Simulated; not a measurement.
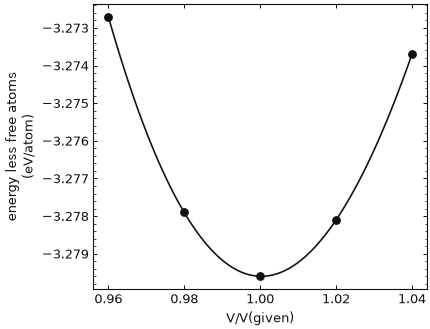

The picture above shows the energy less free atoms against V/V(given) for BeTe, space group Fm-3m (No. 225) (cell built by us, not taken from a database).

Starting cell:
```yaml
crystal:
  lattice:
    - [0.00000, 2.68006, 2.68006]
    - [2.68006, 0.00000, 2.68006]
    - [2.68006, 2.68006, 0.00000]
  atoms:
    - { symbol: Be, position: [0.00000, 0.00000, 0.00000] }
    - { symbol: Te, position: [0.50000, 0.50000, 0.50000] }
```

Computed with an electronic-structure code: periodic Kohn-Sham DFT of a crystal at fixed atoms, scaled to the stated factor times the given cell; pressure positive in compression, energy less spherical unpolarised free atoms. Level: PBE.

- method: all-electron LAPW
- relativity: scalar
- k mesh: 13×13×13
- occupations: Fermi–Dirac
- smearing width: 0.05 eV
- basis error target: 1 (meV/atom)
- nucleus: Gaussian

V(given) is 19.25 Å³/atom.

From this curve and the settings, what does the calculation give for the pressure at the same points?

The pressure falls from 2.993 GPa at V/V(given) 0.96 to −2.397 GPa at 1.04, and changes sign near 1.00.

```json
{"V/V(given)": "0.96", "pressure (GPa)": "2.993"}
{"V/V(given)": "0.98", "pressure (GPa)": "1.431"}
{"V/V(given)": "1.00", "pressure (GPa)": "0.022"}
{"V/V(given)": "1.02", "pressure (GPa)": "-1.249"}
{"V/V(given)": "1.04", "pressure (GPa)": "-2.397"}
```

Caveats: no spin-orbit coupling on heavy atoms.

Timing: 5 timed runs behind this (inputs of 2 atoms) took 3.2 to 4.1 s of wall time each (median 3.2 s), on one thread (processor not recorded). Launch command: `dft run input.yaml --threads 1 --pin off --max-ram 2048MiB --backend cpu --events-out ev --progress --plain --runs-dir out`. The program was a development build.
